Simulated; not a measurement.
O31NBa32: several calculations on one system

**1. Relaxation**

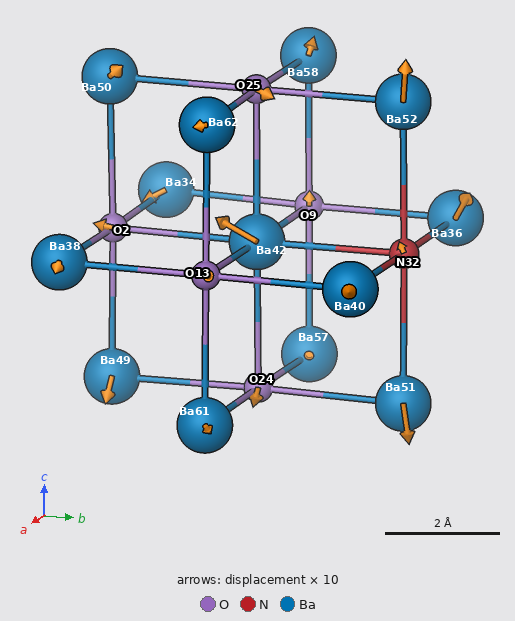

This is a relaxation of a defect cell of composition O$_{31}$NBa$_{32}$ (cell charge +1). The starting structure is drawn; orange arrows show the displacements, magnified 10 times.

The picture is a ball-and-stick view of the atoms within 4.2 Å of the atom that moves most (axes of the cell of the calculation), seen slightly off an axis.

Level of theory: DFT, PBEsol, PAW, plane waves. Settings: plane-wave cutoff 420 eV; k-point mesh 1 × 1 × 1; mesh shifted by (0.25, 0.25, 0.25); collinear spin; atoms relaxed in a fixed cell; force threshold 0.03 eV/Å; at most 80 steps.

**Which element moves most?**

Barium: up to 0.11 Å, against 0.07 Å for oxygen.

**What happened in the run?**

The energy falls by 0.317 eV per cell of the calculation in 3 geometry steps. Largest force component: 0.51 eV/Å at the start, 0.02 eV/Å at the end. The largest move is that of Ba42, 0.11 Å along [−1 −3 1]. Largest moves by element: Ba 0.11 Å, O 0.07 Å, N 0.02 Å. The cell doesn't change. Some distances before and after: N32–Ba51 2.734 → 2.835 Å, N32–Ba40 2.736 → 2.827 Å, N32–Ba36 2.754 → 2.835 Å, O24–Ba42 2.673 → 2.741 Å. Bond angles that change, for instance: O9–Ba42–O13 179.4° → 176.1°, O2–Ba42–O9 88.9° → 91.9°, O13–Ba42–N32 90.8° → 87.9°. Cost: 14 s on 1 × NVIDIA GB300 Max-Q with 8 threads of Arm Neoverse-V2, peak memory 2.1 GiB.

Limits of the set-up: the cell is charged, on a uniform background, and energies carry no finite-size correction.

**2. Relaxation**

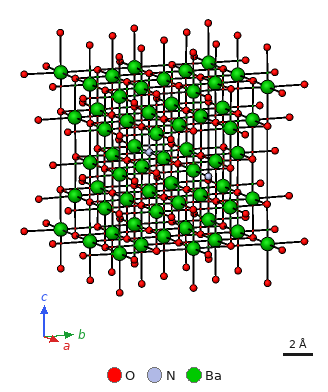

A defect cell of composition O31NBa32, before the relaxation. The picture is a ball-and-stick view of the cell of the calculation, seen slightly off an axis.

These are results of DFT, PBEsol, PAW, plane waves, not measurements.

Set-up: plane-wave cutoff 420 eV; k-point mesh 1 × 1 × 1; mesh shifted by (0.25, 0.25, 0.25); collinear spin; atoms relaxed in a fixed cell; force threshold 0.03 eV/Å; at most 80 steps.

```xyz
64
Lattice="10.9808 0.0000 0.0000 0.0000 10.9808 0.0000 0.0000 0.0000 10.9808" Properties=species:S:1:pos:R:3 pbc="T T T"
O     2.7337    0.0046   10.9628
O     2.7447    0.0342    5.4879
O     2.7677    5.4804    0.0134
O     8.2830    0.0132    0.0077
O     8.2715   10.9568    5.5055
O     8.2588    5.4993   10.9713
O     8.2237    5.4340    5.5130
O    10.9719    2.7582   10.9768
O    10.9787    2.7433    5.4642
O    10.9777    8.2780    0.0180
O    10.9711    8.2426    5.4599
O     5.5062    2.7373    0.0045
O     5.5037    2.7508    5.5018
O     5.4861    8.2169   10.9696
O     5.5277    8.2177    5.4934
O    10.9660   10.9671    2.7658
O     0.0165    0.0091    8.2301
O     0.0126    5.4677    2.7382
O    10.9482    5.5093    8.2214
O     5.5108   10.9469    2.7518
O     5.4964    0.0132    8.2560
O     5.4675    5.5040    2.7423
O     5.4879    5.4912    8.2081
O     2.7551    2.7627    2.7970
O     2.7312    2.7197    8.2402
O     2.7739    8.2633    2.7041
O     2.7603    8.2333    8.2366
O     8.2265    2.7162    2.7719
O     8.2167    2.7526    8.2576
O     8.2490    8.2631    2.7246
O     8.2562    8.2338    8.2322
N     2.7520    5.4999    5.4759
Ba    0.0079    0.0148   10.9719
Ba   10.9310    0.0429    5.5177
Ba   10.9578    5.4991    0.0041
Ba   10.9788    5.4924    5.4694
Ba    5.5268   10.9573    0.0081
Ba    5.4905   10.9779    5.5086
Ba    5.4956    5.4848    0.0187
Ba    5.4877    5.4585    5.4745
Ba    2.7398    2.7547   10.9761
Ba    2.7878    2.7514    5.4700
Ba    2.7365    8.1932    0.0168
Ba    2.7554    8.2706    5.5051
Ba    8.2471    2.7171    0.0044
Ba    8.2245    2.7748    5.4826
Ba    8.2017    8.2115    0.0029
Ba    8.2040    8.2485    5.5218
Ba    2.7016   10.9786    2.7612
Ba    2.7267   10.9478    8.2414
Ba    2.7577    5.4852    2.7420
Ba    2.7225    5.4722    8.2389
Ba    8.2214    0.0045    2.7335
Ba    8.2321   10.9799    8.2450
Ba    8.2311    5.4886    2.7929
Ba    8.2481    5.5166    8.2320
Ba    0.0145    2.7542    2.7615
Ba    0.0149    2.7357    8.2097
Ba   10.9681    8.2189    2.7325
Ba    0.0188    8.2352    8.2699
Ba    5.5015    2.7314    2.7642
Ba    5.4709    2.7628    8.2447
Ba    5.4934    8.2058    2.7431
Ba    5.4470    8.2443    8.2295
```

**Predict the outcome.**

Over 7 geometry steps the energy falls by 0.199 eV per cell of the calculation. The largest force component goes from 0.36 to 0.015 eV/Å. Ba42 moves most: 0.10 Å roughly along [−1 −3 1]. By element the largest moves are Ba 0.10 Å, O 0.07 Å, N 0.02 Å. The lattice vectors keep their values. Among the contacts that change: O7–Ba40 2.736 → 2.827 Å, O3–Ba52 2.756 → 2.666 Å, N32–Ba51 2.734 → 2.822 Å, O24–Ba42 2.673 → 2.760 Å. Bond angles that change, for instance: O4–Ba47–O10 87.0° → 90.1°, Ba42–O25–Ba52 89.3° → 92.4°, O9–Ba42–O13 179.4° → 176.5°. Cost: 27 s on 1 × NVIDIA GB300 Max-Q with 8 threads of Arm Neoverse-V2, peak memory 2.2 GiB.

The end point in the same view:

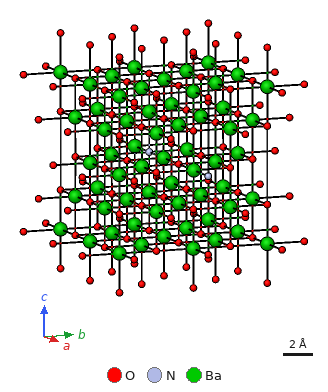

**3. Defect**

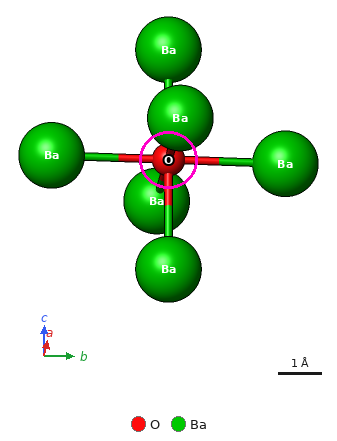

Perfect BaO. A ball-and-stick model of the atoms within 3.3 Å of one point, seen from a free direction.

The calculation used DFT, PBEsol, PAW, plane waves. Set-up: plane-wave cutoff 420 eV; k-point mesh 1 × 1 × 1; mesh shifted by (0.25, 0.25, 0.25); collinear spin. Fermi-Dirac smearing of 0.01 eV. A uniform background neutralises the charged cell. The axes drawn are those of the host's conventional cell.

An oxygen atom is replaced by nitrogen at the ringed place, in charge state +1. The supercell has 64 sites, and the atoms are relaxed at the host's cell.

> Predict the relaxed surroundings of the defect.

In the host the O atom has 6 Ba at 2.75 Å; the N atom ends with 6 Ba at 2.83 Å. Of the host's atoms, a barium atom moves furthest from its site, by 0.09 Å. The cell's net moment is 2.00 μB.

The relaxed defect, seen from the same direction:

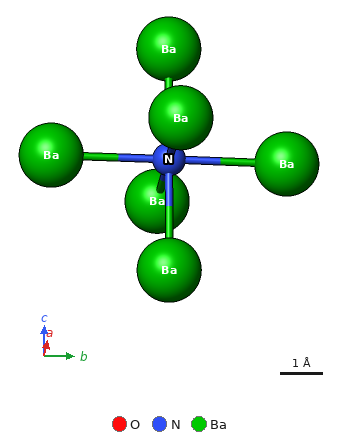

Limits of the set-up: the cell is charged, on a uniform background, and energies carry no finite-size correction.

**4. Defect**

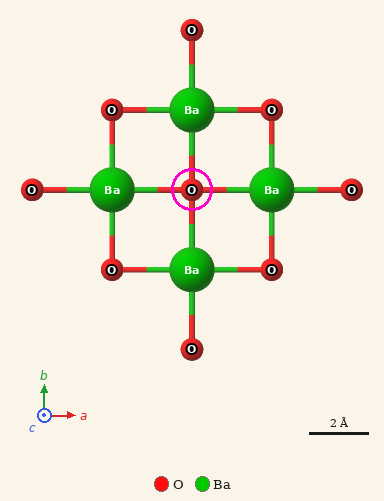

Perfect BaO. A ball-and-stick model of the atoms within 6.0 Å of one point, in a slice 4.2 Å thick across the line of sight, seen along the c axis.

Theory: DFT, PBEsol, PAW, plane waves. Set-up: plane-wave cutoff 420 eV; k-point mesh 1 × 1 × 1; mesh shifted by (0.25, 0.25, 0.25); collinear spin. Fermi-Dirac smearing of 0.01 eV. The axes drawn are those of the host's conventional cell.

An oxygen atom is replaced by nitrogen at the ringed place, in charge state 0. The supercell has 64 sites, and the atoms are relaxed at the host's cell.

Predict the relaxed surroundings of the defect.

Answer. In the host the O atom has 6 Ba at 2.75 Å; the N atom ends with 6 Ba at 2.66 to 2.83 Å. Of the host's atoms, a barium atom moves furthest from its site, by 0.08 Å. The cell's net moment is 1.00 μB.

The relaxed defect, seen from the same direction:

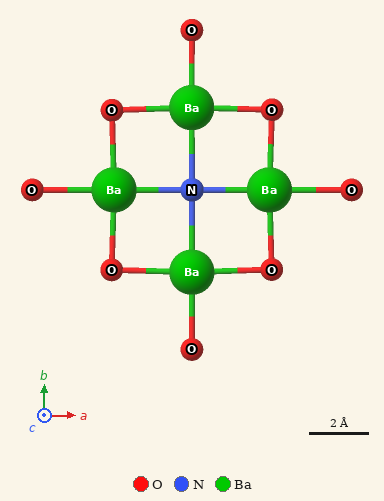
